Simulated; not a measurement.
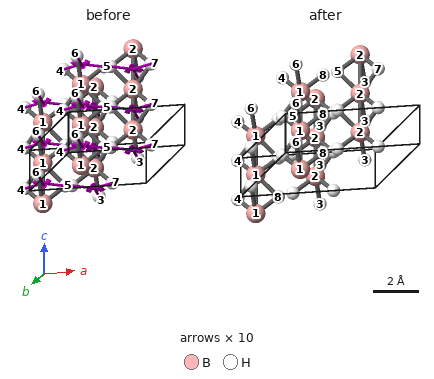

The structure of crystalline BH₃ (built on the Ni3Sn (D0_19)_194 type) (coarse preliminary run) before (left) and after (right) a relaxation, at one scale. The purple arrows give the displacements (the part carried along by the change of the cell is left out), 10 times their true length.

A ball-and-stick model of the cell of the calculation, repeated 1 × 2 × 3 with one cell outlined, seen from a free direction.

Case: Ni3Sn (D0_19) type (P6_3/mmc, No. 194).

Computed with DFT PBE, scalar-relativistic, plane waves, PAW. (plane-wave cutoff 420 eV; k-point mesh 6 × 6 × 8; occupations gaussian; smearing width 0.1 eV; no spin polarisation; cell and atoms relaxed; force threshold 0.04 eV/Å; at most 70 steps)

**Summarise the run.**

The largest moves relative to the cell, 0.16 Å, are those of H3, H4, H5, H6, H7 and H8. H5 goes along [2 1 0]. B stays in place. Cell: a = b 5.371 → 6.206 Å (+15.6 %), c 1.954 → 1.871 Å (−4.3 %). Volume +27.9 %. Some distances before and after: B1–B1 1.954 → 1.871 Å, B1–H4 1.454 → 1.431 Å. Among the angles between lasting bonds that change: B1–H4–B1 84.4° → 81.7°. The space group stays P6_3/mmc (No. 194). Over 7 accepted moves (9 points after the start) the energy falls by 39.1 meV per atom. Largest force component: 0.048 eV/Å at the start, 0.0017 eV/Å at the end. Pressure: −4.61 GPa at the start and 0.10 GPa at the end. At 2 points the geometry stayed and the basis and grid were re-selected for the new cell (energy shift of 3.7 meV per atom at most each time). The run took 8.8 s on 1 thread of Intel(R) Xeon(R) 6975P-C (Granite Rapids), on a shared host, peak memory 0.37 GiB.

Limits of the set-up: the k-point mesh is coarse for a cell with partly filled bands.
